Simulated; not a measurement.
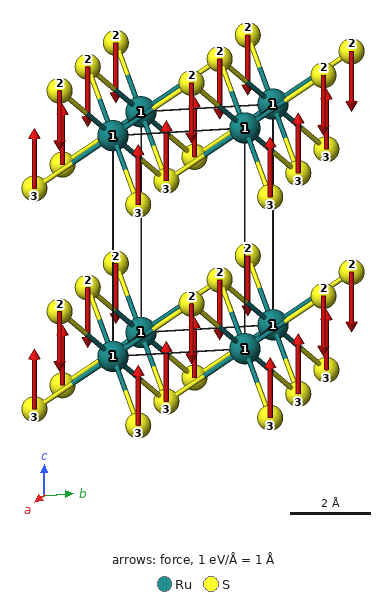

Starting geometry of solid RuS₂ (built on the CdI2 type) with the computed forces as red arrows. The picture is a ball-and-stick view of the cell of the calculation, seen slightly off an axis.

Computed with an electronic-structure code, DFT PBEsol, scalar-relativistic, plane waves, PAW. Settings: plane-wave cutoff 420 eV; k-point mesh 10 × 10 × 6; occupations gaussian; smearing width 0.05 eV; collinear spin; cell and atoms relaxed; force threshold 0.01 eV/Å; at most 60 steps.

> Is this structure relaxed? If not, where do the atoms go?

It isn't relaxed: the largest force vector, on S atoms, is 1.55 eV/Å. Measured relative to the changing cell, the final displacements run against the starting forces (cosine between the two patterns −1.00). The energy falls by 175 meV per atom in 5 accepted moves (6 points after the start). The largest force component goes from 1.6 to 0.0045 eV/Å. The pressure goes from −14.76 to 0.02 GPa. At 1 point the geometry stayed and the basis and grid were re-selected for the new cell (energy shift of 0.5 meV per atom at most each time). The largest moves relative to the cell, 0.086 Å, are those of S2 and S3. S3 goes along −c. Ru stays in place. The volume changes by −19.6 %, with a = b 3.498 → 3.371 Å (−3.6 %), c 5.643 → 4.887 Å (−13.4 %). Near-neighbour distances that change, for instance: Ru1–S2 2.470 → 2.350 Å. The space group stays P-3m1 (No. 164).

The PBEsol cell relaxation behind this (3 atoms in its input) took 59 s of wall time on 4 threads of Arm Neoverse N1. The command was `dft run input.yaml --threads 4 --pin off --max-ram 4096MiB --backend cpu --events-out ev --progress --plain --runs-dir out`. The host was shared, so the time is rough. The program was a development build.
